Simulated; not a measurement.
Geometry relaxation of Si

System: Si (Fm-3m, 1 atom in the cell).
Method: DFT, PBE, PAW with the program's default frozen-core files, scalar-relativistic, no spin polarisation.

The structure was built on a prototype by a generator; it need not be a known phase. It belongs to a series of runs on one base structure; here: bulk cell relaxed. Figures and captions count atoms from 1; the log counts them from 0 in places.

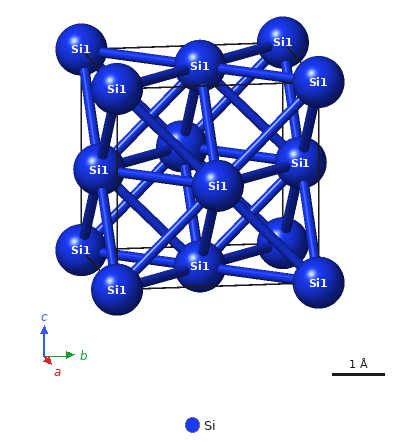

Fig. 1: The input geometry (ball-and-stick view of the cell 4 times as large as that of the calculation, set on its symmetry axes, seen slightly off an axis; atoms are numbered from 1 in the order of the input). An atom can appear more than once, as a periodic image. Near neighbours in the periodic cell (some may lie outside the picture): Si has 12 Si at 2.83 Å.

## Key numbers

- outcome: converged
- space group (tolerance 0.01 Å): Fm-3m (225)
- electrons treated: 4
- free energy: −635.2811 eV
- Fermi energy: 10.725 eV
- pressure: −0.03 GPa
- final volume: 14.51 Å³
- largest force (length of the vector) at the end: under 0.001 eV/Å
- final cell: a = 2.738 Å, b = 2.738 Å, c = 2.738 Å, α = 60.00°, β = 60.00°, γ = 60.00°
- hardware: 2 threads of Intel Xeon (Sapphire Rapids), 64 GiB of memory available, shared host
- wall time: 4.2 s (CPU time 7.7 s)
- peak memory: 0.38 GiB

## The input
```yaml
crystal:
  lattice:
    - [0.0, 2.0, 2.0]
    - [2.0, 0.0, 2.0]
    - [2.0, 2.0, 0.0]
  atoms:
    - { symbol: Si, position: [0.0, 0.0, 0.0] }
kpoints:
  mp_grid: { grid: [19, 19, 19] }
scf:
  occupations: { method: fermi_dirac, width: 0.05 }
hamiltonian:
  xc: pbe
  pseudopotentials: { kind: paw }
output:
  forces: true
  stress: true
  write_density: true
  write_potential: true
  elf: true
  volumetric_format: npy
relax:
  f_tol: 0.005
  max_steps: 40
  cell: {}
```

Launch command:
```bash
dft run input.yaml --threads 2 --pin off --max-ram 4096MiB --backend cpu --events-out ev --progress --plain --runs-dir out
```

## What the program printed
```
Engine: dft, x86_64-unknown-linux-gnu
Pseudopotentials: kind: paw
Pseudopotential: Si, paw, valence charge 4, recommended cutoff 420 eV (normal), Si.paw
Functional definition: PBE
  parameter kappa = 0.804
  parameter beta = 0.06672455060314922
  exchange = pbe_x(kappa = kappa, mu = beta*pi^2/3)
  correlation = pbe_c(beta = beta)
Crystal: 1 atoms, lattice volume = 16.000 Å³
Basis set: ecut = 420 eV, 331 PW (Γ), exchange–correlation on 40×40×40 points (8 copies of the dense FFT grid, shifted against one another)
Bands: 6, of which v1, the nominal top of the filled ones, is band 2 counted from 1 (1 counted from 0)
Symmetry: 48 space group operations
Space group: Fm-3m (ITA 225), of the structure as read, at distance tolerance 2.5e-5 Å
k-points: 220 of 6859
Non-local potential: Si, projectors of the file, l = 0: 2, l = 1: 2, l = 2: 2
PAW form: soft (Blöchl's): semilocal exchange-correlation on the pseudo side does not see the compensation charge
PAW one-centre angular grid: Si, 110 points (default); XC on 64 Gauss nodes
Initial density: superposition of atomic densities (neutral atoms: chi_scale 0, normalization atom), corrected by the library's trained network
Initial wavefunctions: pseudopotential atomic-orbital guess
Functional: x = pbe(κ = 0.804, μ = 0.2195149727645171), c = pbe(β = 0.06672455060314922)
SCF iter   1: F=—  HF=-635.246753 eV  |F-HF|=—  |Δ(HF+E_count)|=         —  Δρ=1.05e-3  dr2=7.68e-5  ethr=1.77e-3  ⟨swp⟩=5.2  Hψ=12390  notcnv=0
preconditioner: auto → none  [metal: Δε(μ)=0.023 eV  Ē_g=12.852 eV  σ=0.050 eV  W_gap=0.11  n_scr=0 (ndim 8)  ℏωp=18.6 eV  f_vac=0.000  D(μ)=0.39/eV (n_scr^D=0)]
SCF iter   2: F=—  HF=-635.246845 eV  |F-HF|=—  |Δ(HF+E_count)|=   9.22e-5  Δρ=5.31e-4  dr2=1.88e-5  ethr=1.92e-6  ⟨swp⟩=1.8  Hψ=3309  notcnv=0
SCF iter   3: F=—  HF=-635.246875 eV  |F-HF|=—  |Δ(HF+E_count)|=   3.00e-5  Δρ=5.98e-5  dr2=5.57e-7  ethr=4.70e-7  ⟨swp⟩=2.0  Hψ=1696  notcnv=0
iter 4 did not close the SCF: its close was put off for the readings that it lacked (scf_convergence_deferred on its scf_iter line)
SCF iter   4: F=-635.246875 eV  HF=-635.246875 eV  |F-HF|=3.73e-8  |Δ(HF+E_count)|=   8.92e-8  Δρ=2.15e-5  dr2=7.99e-8  ethr=1.39e-8  ⟨swp⟩=1.0  Hψ=1271  notcnv=0
iter 5 did not close the SCF: its close was put off for the readings that it lacked (scf_convergence_deferred on its scf_iter line)
SCF iter   5: F=-635.246875 eV  HF=-635.246875 eV  |F-HF|=5.23e-12  |Δ(HF+E_count)|=   3.05e-8  Δρ=4.38e-7  dr2=1.72e-11  ethr=2.00e-9  ⟨swp⟩=2.0  Hψ=1696  notcnv=0
SCF iter   6: F=-635.246875 eV  HF=-635.246875 eV  |F-HF|=1.36e-12  |Δ(HF+E_count)|=  8.24e-11  Δρ=1.48e-7  dr2=3.65e-12  ethr=1.00e-12  ⟨swp⟩=3.2  Hψ=4507  notcnv=0
SCF 1 converged in 6 iterations: F = -635.246875 eV  dr2 = 3.65e-12
  greatest PAW one-centre occupation: 0.689 electrons in one spin orbital (limit 2), on the Si atom at site 0 (counted from 0), in its partial waves of l = 0
relax step   1: F+E_penalty+E_count = -635.24687529 eV  Δ(F+E_penalty+E_count) = +0.000e0 eV  max|allowed force component| = 0.000e0 eV/Å  Δτ_max = 0.0000 Å  P = -6.738 GPa  Ω = 16.000 Å³  (6 SCF iters, accepted)
Crystal: 1 atoms, lattice volume = 14.671 Å³
Basis set: ecut = 420 eV, 283 PW (Γ), exchange–correlation on 40×40×40 points (8 copies of the dense FFT grid, shifted against one another)
Initial density: handed on by an earlier stage of this run
Initial wavefunctions: those handed on with the density
iter 1 solved again at ethr=1.67e-5 eV; its pass at ethr=3.10e-3 eV (dr2=6.67e-4 eV) is discarded
SCF iter   1: F=—  HF=-635.281134 eV  |F-HF|=—  |Δ(HF+E_count)|=         —  Δρ=2.20e-3  dr2=6.64e-4  ethr=1.67e-5  ⟨swp⟩=1.0  Hψ=13705  notcnv=0
preconditioner: auto → none  [metal: Δε(μ)=0.053 eV  Ē_g=13.558 eV  σ=0.050 eV  W_gap=0.25  n_scr=0 (ndim 8)  ℏωp=19.4 eV  f_vac=0.000  D(μ)=0.42/eV (n_scr^D=0)]
SCF iter   2: F=—  HF=-635.280844 eV  |F-HF|=—  |Δ(HF+E_count)|=   2.90e-4  Δρ=9.93e-4  dr2=1.31e-4  ethr=1.66e-5  ⟨swp⟩=1.0  Hψ=1320  notcnv=0
SCF iter   3: F=—  HF=-635.280773 eV  |F-HF|=—  |Δ(HF+E_count)|=   7.12e-5  Δρ=3.81e-5  dr2=1.05e-7  ethr=3.28e-6  ⟨swp⟩=2.0  Hψ=1710  notcnv=0
SCF iter   4: F=—  HF=-635.280778 eV  |F-HF|=—  |Δ(HF+E_count)|=   4.75e-6  Δρ=4.36e-6  dr2=8.23e-10  ethr=2.50e-9  ⟨swp⟩=6.8  Hψ=4458  notcnv=0
SCF iter   5: F=-635.280778 eV  HF=-635.280778 eV  |F-HF|=3.41e-13  |Δ(HF+E_count)|=  7.94e-10  Δρ=2.71e-7  dr2=3.26e-12  ethr=2.06e-11  ⟨swp⟩=4.3  Hψ=4681  notcnv=0
SCF 2 converged in 5 iterations: F = -635.280778 eV  dr2 = 3.26e-12
  greatest PAW one-centre occupation: 0.681 electrons in one spin orbital (limit 2), on the Si atom at site 0 (counted from 0), in its partial waves of l = 0
relax step   2: F+E_penalty+E_count = -635.28077757 eV  Δ(F+E_penalty+E_count) = -3.390e-2 eV  max|allowed force component| = 0.000e0 eV/Å  Δτ_max = 0.0000 Å  P = -0.918 GPa  Ω = 14.671 Å³  energy of the carried Pulay correction = +2.518e-4 eV  (5 SCF iters, accepted)
Crystal: 1 atoms, lattice volume = 14.482 Å³
iter 1 solved again at ethr=4.65e-7 eV; its pass at ethr=3.10e-3 eV (dr2=1.86e-5 eV) is discarded
SCF iter   1: F=—  HF=-635.281290 eV  |F-HF|=—  |Δ(HF+E_count)|=         —  Δρ=3.71e-4  dr2=1.88e-5  ethr=4.65e-7  ⟨swp⟩=1.9  Hψ=12878  notcnv=0
preconditioner: auto → none  [metal: Δε(μ)=0.024 eV  Ē_g=13.665 eV  σ=0.050 eV  W_gap=0.12  n_scr=0 (ndim 8)  ℏωp=19.5 eV  f_vac=0.000  D(μ)=0.43/eV (n_scr^D=0)]
SCF iter   2: F=—  HF=-635.281285 eV  |F-HF|=—  |Δ(HF+E_count)|=   4.71e-6  Δρ=1.65e-4  dr2=3.64e-6  ethr=4.65e-7  ⟨swp⟩=1.0  Hψ=1320  notcnv=0
SCF iter   3: F=-635.281283 eV  HF=-635.281283 eV  |F-HF|=1.26e-9  |Δ(HF+E_count)|=   2.07e-6  Δρ=6.45e-6  dr2=2.83e-9  ethr=2.50e-9  ⟨swp⟩=5.1  Hψ=5476  notcnv=0
SCF 3 converged in 3 iterations: F = -635.281283 eV  dr2 = 2.83e-9
  greatest PAW one-centre occupation: 0.680 electrons in one spin orbital (limit 2), on the Si atom at site 0 (counted from 0), in its partial waves of l = 0
relax step   3: F+E_penalty+E_count = -635.28128280 eV  Δ(F+E_penalty+E_count) = -5.052e-4 eV  max|allowed force component| = 0.000e0 eV/Å  Δτ_max = 0.0000 Å  P = +0.137 GPa  Ω = 14.482 Å³  energy of the carried Pulay correction = +2.895e-4 eV  (3 SCF iters, dr2 threshold 1.00e-7 eV, accepted)
Crystal: 1 atoms, lattice volume = 14.506 Å³
iter 1 solved again at ethr=7.57e-9 eV; its pass at ethr=3.10e-3 eV (dr2=3.03e-7 eV) is discarded
SCF iter   1: F=—  HF=-635.281285 eV  |F-HF|=—  |Δ(HF+E_count)|=         —  Δρ=4.65e-5  dr2=3.08e-7  ethr=7.57e-9  ⟨swp⟩=1.9  Hψ=12907  notcnv=0
preconditioner: auto → none  [metal: Δε(μ)=0.029 eV  Ē_g=13.650 eV  σ=0.050 eV  W_gap=0.14  n_scr=0 (ndim 8)  ℏωp=19.5 eV  f_vac=0.000  D(μ)=0.43/eV (n_scr^D=0)]
SCF iter   2: F=—  HF=-635.281288 eV  |F-HF|=—  |Δ(HF+E_count)|=   3.63e-6  Δρ=2.00e-5  dr2=5.57e-8  ethr=7.57e-9  ⟨swp⟩=1.0  Hψ=1320  notcnv=0
SCF iter   3: F=-635.281288 eV  HF=-635.281288 eV  |F-HF|=2.91e-11  |Δ(HF+E_count)|=   3.45e-8  Δρ=7.33e-7  dr2=5.35e-11  ethr=1.17e-9  ⟨swp⟩=6.0  Hψ=4174  notcnv=0
SCF 4 converged in 3 iterations: F = -635.281288 eV  dr2 = 5.35e-11
relax step   4: F+E_penalty+E_count = -635.28128822 eV  Δ(F+E_penalty+E_count) = -5.416e-6 eV  max|allowed force component| = 0.000e0 eV/Å  Δτ_max = 0.0000 Å  P = -0.001 GPa  Ω = 14.506 Å³  energy of the carried Pulay correction = +2.846e-4 eV  (3 SCF iters, dr2 threshold 4.69e-8 eV, accepted)
Initial wavefunctions: pseudopotential atomic-orbital guess (no wavefunctions were taken with the density)
iter 1 solved again at ethr=4.63e-8 eV; its pass at ethr=3.10e-3 eV (dr2=1.85e-6 eV) is discarded
SCF iter   1: F=—  HF=-635.281111 eV  |F-HF|=—  |Δ(HF+E_count)|=         —  Δρ=4.52e-5  dr2=2.36e-8  ethr=4.63e-8  ⟨swp⟩=3.1  Hψ=16452  notcnv=0
preconditioner: auto → none  [metal: Δε(μ)=0.029 eV  Ē_g=13.651 eV  σ=0.050 eV  W_gap=0.14  n_scr=0 (ndim 8)  ℏωp=19.5 eV  f_vac=0.000  D(μ)=0.43/eV (n_scr^D=0)]
SCF iter   2: F=—  HF=-635.281115 eV  |F-HF|=—  |Δ(HF+E_count)|=   4.05e-6  Δρ=2.30e-5  dr2=6.13e-9  ethr=5.90e-10  ⟨swp⟩=2.0  Hψ=1746  notcnv=0
SCF iter   3: F=—  HF=-635.281115 eV  |F-HF|=—  |Δ(HF+E_count)|=   7.98e-8  Δρ=4.28e-7  dr2=1.39e-11  ethr=1.53e-10  ⟨swp⟩=2.0  Hψ=1748  notcnv=0
SCF iter   4: F=-635.281115 eV  HF=-635.281115 eV  |F-HF|=4.55e-13  |Δ(HF+E_count)|=  4.55e-12  Δρ=9.18e-8  dr2=8.92e-13  ethr=1.00e-12  ⟨swp⟩=4.7  Hψ=3561  notcnv=0
SCF 5 converged in 4 iterations: F = -635.281115 eV  dr2 = 8.92e-13
relax step   5: F+E_penalty+E_count = -635.28111516 eV  Δ(F+E_penalty+E_count) = +1.731e-4 eV  max|allowed force component| = 0.000e0 eV/Å  Δτ_max = 0.0000 Å  P = -0.027 GPa  Ω = 14.506 Å³  stress off target by 2.71e-2 GPa  SCF on the basis re-selected at this cell (its energy is not comparable with the rows above)  (4 SCF iters)
```

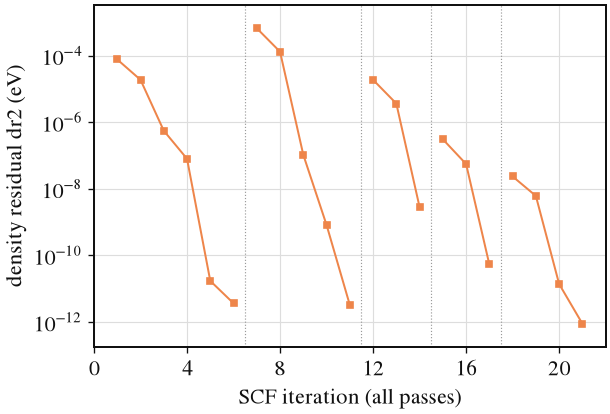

Fig. 2: Convergence of the self-consistent field: density residual dr2 against the SCF iteration. The dotted lines part the SCF passes of the relaxation: geometry steps, rejected trials and re-solves on a re-selected basis. The 5 passes take 3 to 6 iterations each, 21 in all.

```
basis re-selected at this cell: Δ(F+E_penalty+E_count) = +1.731e-4 eV, ΔP = -0.026 GPa vs the last step (what re-selecting the basis moved, of the pressure what is left beyond the Pulay correction that the steps carried, after the strain that the cell walked since its last selection, with what the two solves' SCF thresholds leave and, on support functions, any second-order correction that the steps lacked; it is no measure of the basis error at this ecutwfc). This SCF's stress stands 2.71e-2 GPa from its target on what of the cell is left free (relax.cell.stress_tol is 5.00e-2 GPa) and its largest allowed force component is 0.00e0 eV/Å (relax.f_tol is 5.00e-3 eV/Å): within both
SCF converged after 4 iterations
Free energy (F): -635.281115 eV
Harris-Foulkes:  -635.281115 eV  (|F-HF|=4.55e-13)
Internal energy: -635.277611 eV  (E = F + TS)
E sigma→0 (E₀):  -635.279363 eV
Entropy (-TS):   -0.003504 eV (-3.504 meV/atom)
Fermi energy:    10.724960 eV
--- Per-component energies (eV) ---
  E_band       = 20.005352
  E_kinetic    = 40.927332
  E_local      = 2.553741  (includes V_loc(G=0)·N_el)
  E_nonlocal   = 25.372314
  E_hartree    = 0.424647
  E_xc         = -56.052422
  E_vxc        = -47.865023  (∫ρ·V_xc dr)
  E_paw        = -512.076911  (= ΣΔE_a)
  E_vpaw       = -1.832316  (= ΣTr[D̂ρ^β])
  E_aug_tail   = 0.000008  (compensation charges beyond the density's cutoff)
  E_ewald      = -136.426321
  E_smearing   = -0.003504  (= −TS)
  E_closure    = 0.000000  (closes the sum)
  Σ components = -635.281115   (vs F -635.281115, Δ=0.00e0)
--- Forces (eV/Å), atoms counted from 1 ---
  atom   1  Si    -0.00000000    -0.00000000     0.00000000
  max |Σ_I F_I| component: 2.26e-32 eV/Å
--- Stress (GPa, compression-positive) ---
       -0.027089       0.000000       0.000000
        0.000000      -0.027089       0.000000
        0.000000       0.000000      -0.027089
  P = ⅓ Tr σ = -0.0271 GPa (-0.271 kbar)
--- Band table (eV; the first three rows and the last of 220) ---
  k-point 0: bands = ["-3.7359", "21.8083", "21.8083", "21.8083", "22.5870", "22.5870"]
  k-point 1: bands = ["-3.6553", "20.2332", "21.3175", "21.3175", "23.1776", "23.1776"]
  k-point 2: bands = ["-3.4139", "18.0517", "20.6830", "20.6830", "23.8704", "24.0660"]
  k-point 219: bands = ["7.1879", "7.4192", "8.2391", "9.6524", "24.2081", "25.6102"]
--- Relaxed structure (4 steps of the walk, 4 accepted, 1 SCFs on fresh bases) ---
  F+E_penalty+E_count = -635.28111516 eV   max|allowed force component| = 0.000e0 eV/Å   (the final SCF, on the basis selected at the relaxed cell)
  cell:  # Å, volume = 14.5061 Å³
    - [-9.235361809623257e-34, 1.9357082389380693, 1.9357082389380693]
    - [1.9357082389380693, -4.1399897767276666e-33, 1.9357082389380693]
    - [1.9357082389380693, 1.9357082389380693, 1.7897494265545757e-33]
  atoms:
    - { symbol: Si, position: [0.0, 0.0, 0.0] }
```

## File rho_z.tsv
```
# z_ang	rho[e/angstrom^3]
# format = dft-planar-average/11
# lattice	-0.000000000	1.935708239	1.935708239
# lattice	1.935708239	-0.000000000	1.935708239
# lattice	1.935708239	1.935708239	0.000000000
# sites	1
# site	14	0.000000000	0.000000000	0.000000000
0.000000	2.965428e-1
0.136875	2.966128e-1
0.273750	2.965686e-1
0.410626	2.955872e-1
0.547501	2.923101e-1
0.684376	2.854002e-1
0.821251	2.745817e-1
0.958127	2.613679e-1
1.095002	2.487214e-1
1.231877	2.397654e-1
1.368752	2.365604e-1
1.505628	2.397654e-1
1.642503	2.487214e-1
1.779378	2.613679e-1
1.916253	2.745817e-1
2.053129	2.854002e-1
2.190004	2.923101e-1
2.326879	2.955872e-1
2.463754	2.965686e-1
2.600630	2.966128e-1
```

## File v_z.tsv
```
# z_ang	v_es[eV]	v_tot[eV]
# format = dft-planar-average/11
# xc	pbe
# density_cutoff_ev	1680
# datasets	Si=:simpson_from_first_knot:soft
# lattice	-0.000000000	1.935708239	1.935708239
# lattice	1.935708239	-0.000000000	1.935708239
# lattice	1.935708239	1.935708239	0.000000000
# sites	1
# site	14	0.000000000	0.000000000	0.000000000
0.000000	-6.778116e0	-1.944162e1
0.136875	-6.337028e0	-1.891884e1
0.273750	-5.054927e0	-1.739296e1
0.410626	-3.054081e0	-1.499379e1
0.547501	-5.292904e-1	-1.195479e1
0.684376	2.260240e0	-8.670757e0
0.821251	4.961429e0	-5.650711e0
0.958127	7.156020e0	-3.278506e0
1.095002	8.595470e0	-1.680683e0
1.231877	9.385344e0	-7.690745e-1
1.368752	9.652996e0	-4.627685e-1
1.505628	9.385344e0	-7.690745e-1
1.642503	8.595470e0	-1.680683e0
1.779378	7.156020e0	-3.278506e0
1.916253	4.961429e0	-5.650711e0
2.053129	2.260240e0	-8.670757e0
2.190004	-5.292904e-1	-1.195479e1
2.326879	-3.054081e0	-1.499379e1
2.463754	-5.054927e0	-1.739296e1
2.600630	-6.337028e0	-1.891884e1
```

## Trajectory as extended XYZ (Å, eV, eV/Å), 5 frames, from step=1 to step=5
```
1
Lattice="0.0000 2.0000 2.0000 2.0000 0.0000 2.0000 2.0000 2.0000 0.0000" Properties=species:S:1:pos:R:3:forces:R:3 step=1 energy=-635.24688 pressure_GPa=-6.74
Si    0.0000    0.0000    0.0000    0.0000   0.0000   0.0000
1
Lattice="0.0000 1.9430 1.9430 1.9430 0.0000 1.9430 1.9430 1.9430 0.0000" Properties=species:S:1:pos:R:3:forces:R:3 step=2 energy=-635.28078 pressure_GPa=-0.92
Si    0.0000    0.0000    0.0000    0.0000   0.0000   0.0000
1
Lattice="0.0000 1.9346 1.9346 1.9346 0.0000 1.9346 1.9346 1.9346 0.0000" Properties=species:S:1:pos:R:3:forces:R:3 step=3 energy=-635.28128 pressure_GPa=0.14
Si    0.0000    0.0000    0.0000    0.0000   0.0000   0.0000
1
Lattice="0.0000 1.9357 1.9357 1.9357 0.0000 1.9357 1.9357 1.9357 0.0000" Properties=species:S:1:pos:R:3:forces:R:3 step=4 energy=-635.28129 pressure_GPa=-0.00
Si    0.0000    0.0000    0.0000    0.0000   0.0000   0.0000
1
Lattice="0.0000 1.9357 1.9357 1.9357 0.0000 1.9357 1.9357 1.9357 0.0000" Properties=species:S:1:pos:R:3:forces:R:3 step=5 energy=-635.28111 pressure_GPa=-0.03
Si    0.0000    0.0000    0.0000    0.0000   0.0000   0.0000
```

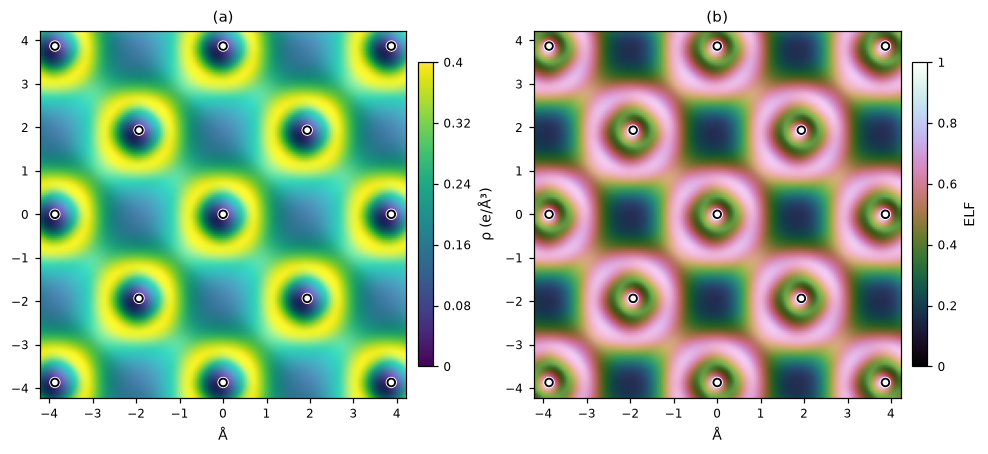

Fig. 3: (a) valence pseudo-density; (b) electron localisation function on the (010) plane of the conventional cell. Circles mark the nuclei in the plane (Si). The section cuts through Si sites. Si–Si (2.74 Å): ρ at the midpoint is about 0.28 e/Å³; the ELF peaks at about 0.70 between the atoms. Away from the nuclei the density in this plane falls to 0.13 e/Å³ at its lowest. In a PAW calculation such maps are meaningful between the atoms, not at the nuclei.

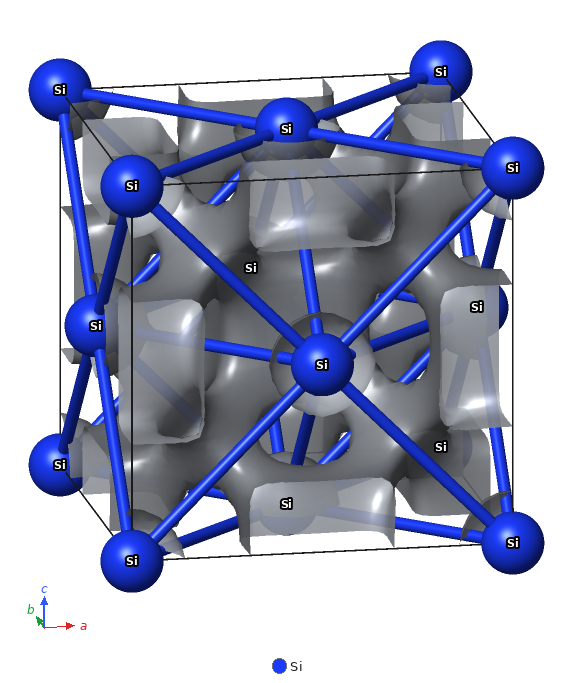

Fig. 4: Isosurface of the electron localisation function at 0.45 (grey), seen slightly off an axis. Core shells and regions of very low density are left out. Sticks mark near contacts. The outline is the cell set on symmetry axes. Profiles from the grid: Si–Si (2.74 Å): the ELF peaks at about 0.70 between the atoms.
